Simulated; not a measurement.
Single-point calculation, with input and output: CoO

System: CoO (4 atoms in the cell).
Method: DFT r2SCAN, scalar-relativistic, plane waves, PAW, no spin polarisation.

The structure was built on a prototype by a generator; it need not be a known phase. It belongs to a series of runs on one base structure; here: volume nm: 0.92 V/V0.

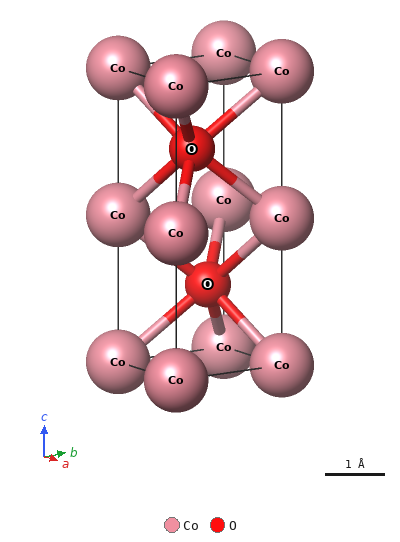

Figure 1. The structure as given in the input (ball-and-stick view of the cell of the calculation, seen slightly off an axis). An atom can appear more than once, as a periodic image.

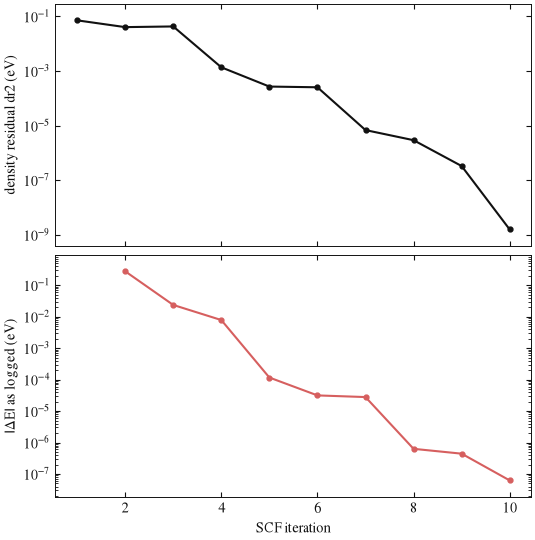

Figure 2. Convergence of the self-consistent field: density residual dr2 and size of the energy change against the SCF iteration. The residual falls almost steadily, with no more than small rises.

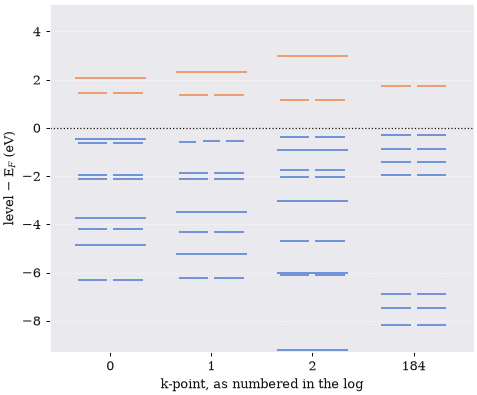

Figure 3. Kohn–Sham levels near the Fermi level (dotted) at the few k-points that the log prints; levels within 0.02 eV of each other stand side by side. The system is metallic on the full mesh.

The input and output of the run follow.

## Input file
```yaml
crystal:
  lattice:
    - [2.8124637417, 0.0, 0.0]
    - [-1.4062318708, 2.4356650476, 0.0]
    - [0.0, 0.0, 5.0182079781]
  atoms:
    - { symbol: Co, position: [0.0, 0.0, 0.0] }
    - { symbol: Co, position: [0.0, 0.0, 0.5] }
    - { symbol: O, position: [0.3333333333, 0.6666666667, 0.25] }
    - { symbol: O, position: [0.6666666667, 0.3333333333, 0.75] }
basis:
  ecutwfc: 500
kpoints:
  mp_grid: { grid: [18, 18, 8] }
hamiltonian:
  xc: r2scan
scf:
  occupations: { method: gaussian, width: 0.1 }
  lower_state_search: "off"
output:
  forces: true
  stress: true
  eigenvalues: true
```

Launched with:
```bash
dft run input.yaml --threads 1 --pin off --max-ram 2560MiB --backend cpu --events-out ev --progress --plain --runs-dir out
```

## Log
```
Engine: dft, x86_64-unknown-linux-gnu
Pseudopotentials: kind: paw
Pseudopotential: Co, paw, valence charge 17, recommended cutoff 500 eV (meta_gga), Co.paw
Pseudopotential: O, paw, valence charge 6, recommended cutoff 500 eV (meta_gga), O.paw
Functional definition: r2SCAN
  parameter k0 = 0.174
  parameter k1 = 0.065
  parameter a1 = 4.9479
  exchange = r2scan_x(k0 = k0, k1 = k1, a1 = a1)
  correlation = r2scan_c
Crystal: 4 atoms, lattice volume = 34.376 Å³
Basis set: ecut = 500 eV, 859 PW (Γ), exchange–correlation on 96×96×160 points (64 copies of the dense FFT grid, shifted against one another)
Bands: 28, of which v1, the nominal top of the filled ones, is band 23 counted from 1 (22 counted from 0)
Symmetry: 24 space group operations
Space group: P63/mmc (ITA 194), of the structure as read, at distance tolerance 3.3e-5 Å
k-points: 185 of 2592
Non-local potential: Co, projectors of the file, l = 0: 3, l = 1: 2, l = 2: 3, l = 3: 1
Non-local potential: O, projectors of the file, l = 0: 2, l = 1: 2, l = 2: 1
PAW form: soft (Blöchl's): semilocal exchange-correlation on the pseudo side does not see the compensation charge
PAW frozen core: Co, regenerated for the run's functional (the file was generated under x = pbe(κ = 0.804, μ = 0.2195149727645171), c = pbe(β = 0.06672455060314922))
PAW frozen core: O, regenerated for the run's functional (the file was generated under x = pbe(κ = 0.804, μ = 0.2195149727645171), c = pbe(β = 0.06672455060314922))
PAW one-centre angular grid: Co, 590 points (default); XC on 160 Gauss nodes
PAW one-centre angular grid: O, 302 points (default); XC on 160 Gauss nodes
Initial density: superposition of atomic densities (neutral atoms: chi_scale 0, normalization atom), corrected by the library's trained network
Initial wavefunctions: pseudopotential atomic-orbital guess
Functional: x = r2scan, c = r2scan; τ floored in thin density (d = 2e-4 eV/Å³)
SCF iter   1: F=-11397.162092 eV  HF=-11396.893460 eV  |F-HF|=2.69e-1  |Δ(HF+E_count)|=         —  Δρ=3.02e-2  dr2=7.20e-2  dr2_τ=2.87e-1  ethr=1.77e-3  ⟨swp⟩=5.4  Hψ=18621  notcnv=0
preconditioner: auto → Kerker (q_TF=auto, 2.864 Å⁻¹)  [metal: Δε(μ)=0.003 eV  Ē_g=9.721 eV  σ=0.100 eV  W_gap=0.02  n_scr=10 (ndim 8)  ℏωp=34.7 eV  f_vac=0.000  D(μ)=4.06/eV (n_scr^D=54)]
SCF iter   2: F=-11397.175418 eV  HF=-11397.169579 eV  |F-HF|=5.84e-3  |Δ(HF+E_count)|=   2.76e-1  Δρ=1.94e-2  dr2=4.06e-2  dr2_τ=3.65e-3  ethr=1.56e-4  ⟨swp⟩=2.0  Hψ=11081  notcnv=0  defer=19
SCF iter   3: F=-11397.152036 eV  HF=-11397.193041 eV  |F-HF|=4.10e-2  |Δ(HF+E_count)|=   2.35e-2  Δρ=1.39e-2  dr2=4.30e-2  dr2_τ=6.37e-3  ethr=8.84e-5  ⟨swp⟩=2.0  Hψ=9582  notcnv=0  defer=19
SCF iter   4: F=-11397.184768 eV  HF=-11397.185251 eV  |F-HF|=4.84e-4  |Δ(HF+E_count)|=   7.79e-3  Δρ=3.36e-3  dr2=1.37e-3  dr2_τ=2.38e-4  ethr=8.84e-5  ⟨swp⟩=2.6  Hψ=9459  notcnv=0  defer=19
SCF iter   5: F=-11397.185283 eV  HF=-11397.185367 eV  |F-HF|=8.45e-5  |Δ(HF+E_count)|=   1.16e-4  Δρ=1.06e-3  dr2=2.70e-4  dr2_τ=3.91e-5  ethr=2.97e-6  ⟨swp⟩=2.1  Hψ=9568  notcnv=0  defer=19
SCF iter   6: F=-11397.185231 eV  HF=-11397.185399 eV  |F-HF|=1.68e-4  |Δ(HF+E_count)|=   3.14e-5  Δρ=9.10e-4  dr2=2.54e-4  dr2_τ=1.11e-5  ethr=5.87e-7  ⟨swp⟩=2.1  Hψ=7524  notcnv=0  defer=19
SCF iter   7: F=-11397.185370 eV  HF=-11397.185371 eV  |F-HF|=7.40e-7  |Δ(HF+E_count)|=   2.78e-5  Δρ=1.89e-4  dr2=6.87e-6  dr2_τ=1.01e-7  ethr=5.53e-7  ⟨swp⟩=2.2  Hψ=7787  notcnv=0  defer=19
SCF iter   8: F=-11397.185370 eV  HF=-11397.185372 eV  |F-HF|=1.59e-6  |Δ(HF+E_count)|=   6.30e-7  Δρ=1.13e-4  dr2=2.93e-6  dr2_τ=9.78e-8  ethr=1.49e-8  ⟨swp⟩=2.1  Hψ=7703  notcnv=0  defer=19
SCF iter   9: F=-11397.185371 eV  HF=-11397.185371 eV  |F-HF|=2.27e-7  |Δ(HF+E_count)|=   4.42e-7  Δρ=3.35e-5  dr2=3.31e-7  dr2_τ=2.68e-8  ethr=6.36e-9  ⟨swp⟩=2.1  Hψ=7469  notcnv=0  defer=19
SCF iter  10: F=-11397.185371 eV  HF=-11397.185371 eV  |F-HF|=5.46e-11  |Δ(HF+E_count)|=   6.24e-8  Δρ=2.86e-6  dr2=1.57e-9  dr2_τ=5.63e-10  ethr=2.17e-10  ⟨swp⟩=5.7  Hψ=21416  notcnv=0
SCF 1 converged in 10 iterations: F = -11397.185371 eV  dr2 = 1.57e-9
  greatest PAW one-centre occupation: 1.004 electrons in one spin orbital (limit 2), on the Co atom at site 1 (counted from 0), in its partial waves of l = 1
SCF converged after 10 iterations
Free energy (F): -11397.185371 eV
Harris-Foulkes:  -11397.185371 eV  (|F-HF|=5.46e-11)
Internal energy: -11397.165638 eV  (E = F + TS)
E sigma→0 (E₀):  -11397.175504 eV
Entropy (-TS):   -0.019733 eV (-4.933 meV/atom)
Fermi energy:    16.295282 eV
--- Per-component energies (eV) ---
  E_band       = -561.472091
  E_kinetic    = 1250.990648
  E_local      = -6615.679270  (includes V_loc(G=0)·N_el)
  E_nonlocal   = 1035.717288
  E_hartree    = 2747.167945
  E_xc         = -456.606775
  E_vxc        = -661.262894  (∫ρ·V_xc dr)
  E_paw        = -3379.101020  (= ΣΔE_a)
  E_vpaw       = -1106.657315  (= ΣTr[D̂ρ^β])
  E_aug_tail   = 0.001940  (compensation charges beyond the density's cutoff)
  E_vtau       = 41.084612  (kinetic-family band-sum trace: ∫τ·v_τ [+ j·A + Jᵃ·Aᵃ] dr)
  E_ewald      = -5979.002099
  E_core_change = -0.654294  (= ΣΔE_core)
  E_smearing   = -0.019733  (= −TS)
  E_closure    = -0.000000  (closes the sum)
  Σ components = -11397.185371   (vs F -11397.185371, Δ=0.00e0)
--- Forces (eV/Å), atoms counted from 1 ---
  atom   1  Co     0.00000000    -0.00000000     0.00000000
  atom   2  Co    -0.00000000     0.00000000     0.00000000
  atom   3  O     -0.00000000    -0.00000000     0.00000000
  atom   4  O      0.00000000     0.00000000    -0.00000000
  max |Σ_I F_I| component: 3.70e-17 eV/Å
--- Stress (GPa, compression-positive) ---
       -5.688249       0.000000       0.000000
        0.000000      -5.688249       0.000000
        0.000000       0.000000      -6.041574
  P = ⅓ Tr σ = -5.8060 GPa (-58.060 kbar)
--- Band table (eV; the first three rows and the last of 185) ---
  k-point 0: bands = ["-82.2782", "-82.2612", "-44.3662", "-44.1952", "-44.1189", "-44.1189", "-44.1032", "-44.1032", "-6.6499", "-5.4228", "6.5353", "9.9957", "9.9957", "11.4429", "12.1181", "12.1181", "12.5566", "14.1550", "14.1550", "14.3437", "14.3437", "15.6823", "15.6823", "15.8538", "17.7221", "17.7221", "18.3822", "22.8888"]
  k-point 1: bands = ["-82.2776", "-82.2619", "-44.3598", "-44.2018", "-44.1183", "-44.1183", "-44.1038", "-44.1038", "-6.6092", "-5.4772", "6.6742", "10.0487", "10.0487", "11.0482", "11.9675", "11.9675", "12.8134", "14.1811", "14.1811", "14.4266", "14.4266", "15.7209", "15.7372", "15.7372", "17.6512", "17.6512", "18.6235", "22.7957"]
  k-point 2: bands = ["-82.2757", "-82.2637", "-44.3414", "-44.2204", "-44.1166", "-44.1166", "-44.1055", "-44.1055", "-6.4911", "-5.6278", "7.0757", "10.2057", "10.2057", "10.2610", "11.6126", "11.6126", "13.2624", "14.2548", "14.2548", "14.5462", "14.5462", "15.3604", "15.9374", "15.9374", "17.4449", "17.4449", "19.2623", "22.4655"]
  k-point 184: bands = ["-82.2620", "-82.2620", "-44.2685", "-44.2685", "-44.1611", "-44.1611", "-44.1603", "-44.1603", "-5.0235", "-5.0235", "8.1164", "8.1164", "8.8048", "8.8048", "9.4229", "9.4229", "14.3384", "14.3384", "14.8948", "14.8948", "15.4172", "15.4172", "15.9990", "15.9990", "18.0345", "18.0345", "25.4722", "25.4722"]
```

## Results in brief

```csv
quantity,value
outcome,converged
space group (tolerance 0.01 Å),P6₃/mmc (194)
electrons treated,46
free energy,−11397.1854 eV
Fermi energy,16.295 eV
gap on the k-point mesh,none (metallic)
pressure,−5.81 GPa
largest force (length of the vector),under 0.001 eV/Å
hardware,"1 thread of Intel Xeon @ 2.50GHz (Skylake/Cascade Lake), 192 GiB of memory available, shared host"
wall time,28 s
peak memory,0.6 GiB
```

## Notes

The run has no spin polarisation, so a magnetic state may lie lower. The cell is under a tension of 5.8 GPa at this level, so it is not at its volume of zero pressure.
